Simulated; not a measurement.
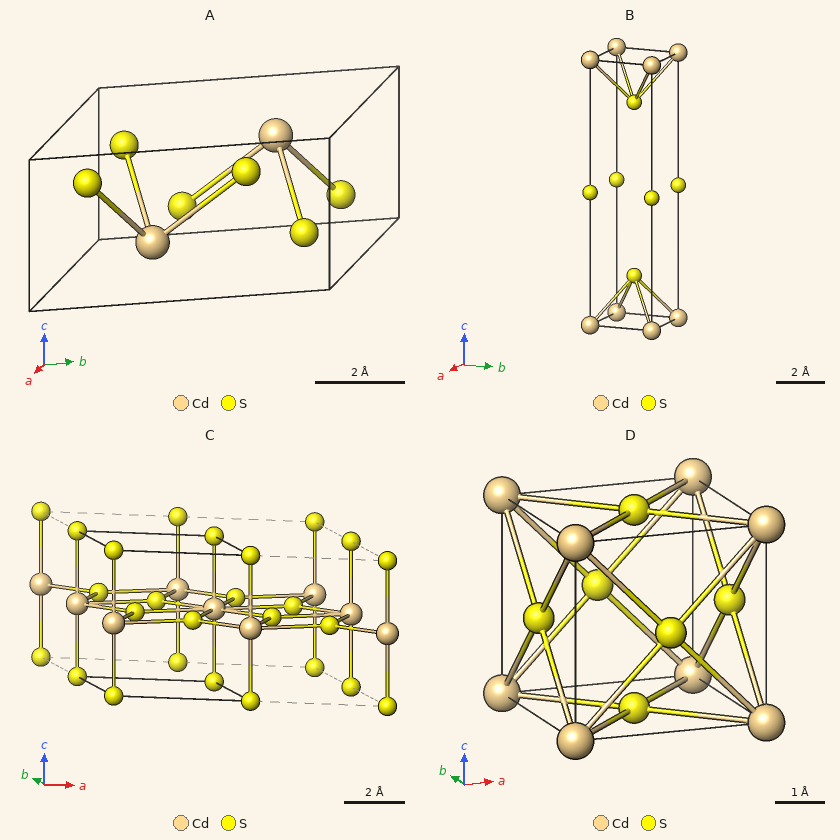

Four structures of CdS3, each relaxed to rest (conventional cells in solid outline, small ones repeated, each panel with its own scale). Method: DFT PBE, scalar-relativistic, plane waves, PAW, without spin polarisation.

Question: Give the type and space group of each panel.

Answer: A: 8 atoms a cell on a primitive hexagonal lattice, P6_3/mmc; B: 4 atoms a cell on a primitive tetragonal lattice, P4/mmm; C: 4 atoms a cell on a primitive hexagonal lattice, P6/mmm; D: Cu₃Au (L1₂) type, Pm-3m.

Question: Which of these is lowest in energy, and how far above it do the others lie?

Answer: A, then B (+276 meV/atom), D (+336 meV/atom) and C (+391 meV/atom), energies at zero smearing.

Question: Collect the results in a table.

Answer:
| panel | structure | E − E(lowest) (meV/atom) | volume (Å³/atom) | gap (eV) |
| --- | --- | --- | --- | --- |
| A | P6_3/mmc | 0 | 19.2 | metal |
| B | P4/mmm | 276 | 22.9 | metal |
| D | Pm-3m | 336 | 18.5 | metal |
| C | P6/mmm | 391 | 24.8 | metal |

Some of these may be structure types tried for this composition rather than known phases, and the most stable form need not be among them. Gaps are taken on the k-mesh, the band path or extra points of each run.

Wall time of the runs: PBE cell relaxation (3 runs, 4 atoms), 9.2 s to 3 min each; PBE single point (8 atoms), 3.4 min. They ran on one thread of AMD EPYC 9B45 (Zen 5) or Arm Neoverse N1. This isn't a like-for-like benchmark. The hosts were shared with other jobs. The program was a development build.
